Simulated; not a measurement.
System: CaO, space group I4/mcm (No. 140) (cell built by us, not taken from a database).

The given structure:
```xyz
8
Lattice="-3.9692 3.9692 2.3854 3.9692 -3.9692 2.3854 3.9692 3.9692 -2.3854" Properties=species:S:1:pos:R:3 pbc="T T T"
Ca   -1.1727    2.7964    2.3854
Ca    5.1419    1.1727    0.0000
Ca    1.1727    2.7964    0.0000
Ca    2.7964    1.1727    2.3854
O     1.1640    2.8052    2.3854
O     2.8052    1.1640    0.0000
O     2.8052   -1.1640    2.3854
O     1.1640    5.1331    0.0000
```

Computed with an electronic-structure code: third-order Birch-Murnaghan fit to density functional energies at scaled volumes of the given relaxed cell, shape and atoms relaxed at each volume (as far as symmetry leaves them free); energies count from the fitted minimum; plane waves with PAW datasets, Γ-centred k mesh. Level: PBE, no spin polarisation.

- wave cutoff: 420 eV
- k mesh: 8×8×8
- occupations: Gaussian
- smearing width: 0.02 eV

Predict the energy above the minimum, pressure and gap on the k mesh against volume. The volume takes the values 16.535, 17.099, 17.663, 18.226, 18.790, 19.354, 19.917, 20.669 Å³/atom.

A third-order Birch–Murnaghan fit gives V0 = 18.79 Å³/atom, B0 = 73.4 GPa and B′ = 4.5. The energy above the minimum is 78.6 meV/atom at volume 16.535 Å³/atom and 36.0 meV/atom at 20.669 Å³/atom; the lowest computed point is at volume 18.790 Å³/atom (0.0 meV/atom), and no other minimum shows. The pressure falls from 12.51 GPa at volume 16.535 Å³/atom to −5.62 GPa at 20.669 Å³/atom, and changes sign near 18.79 Å³/atom. The gap on the k mesh stays open and runs from 2.398 eV at volume 16.535 Å³/atom to 2.310 eV at 20.669 Å³/atom.

```csv
volume (Å³/atom),energy above the minimum (meV/atom),pressure (GPa),gap on the k mesh (eV)
16.535,78.6,12.51,2.398
17.099,41.6,8.59,2.398
17.663,17.5,5.25,2.393
18.226,4.1,2.43,2.382
18.790,0.0,0.01,2.372
19.354,3.6,-2.03,2.357
19.917,13.9,-3.75,2.337
20.669,36.0,-5.62,2.310
```

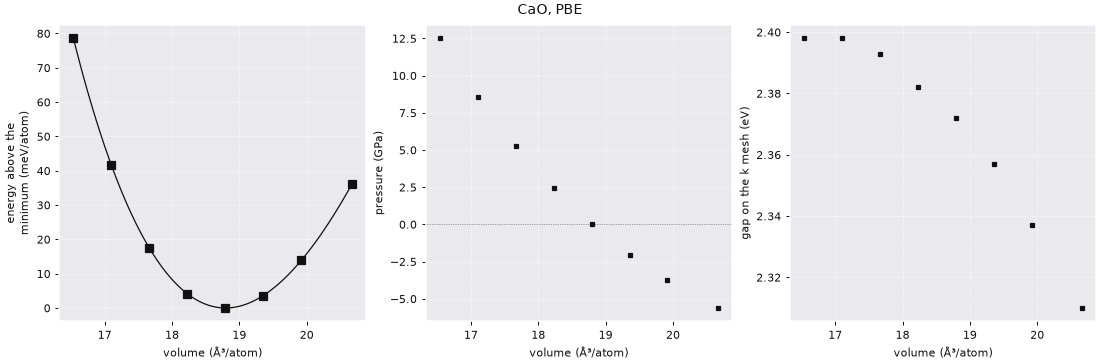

Wall times with 8 atoms in the input, where recorded: PBE fixed-volume relaxation (7 runs), 71 s to 2.1 min each; PBE cell relaxation, 2.5 min. They ran on one thread of Intel Xeon Platinum 8259CL (Skylake/Cascade Lake). Launch command: `dft run input.yaml --threads 1 --pin off --max-ram 2560MiB --backend cpu --events-out ev --progress --plain --runs-dir out`. This isn't a like-for-like benchmark. The hosts were shared, and the program was a development build.
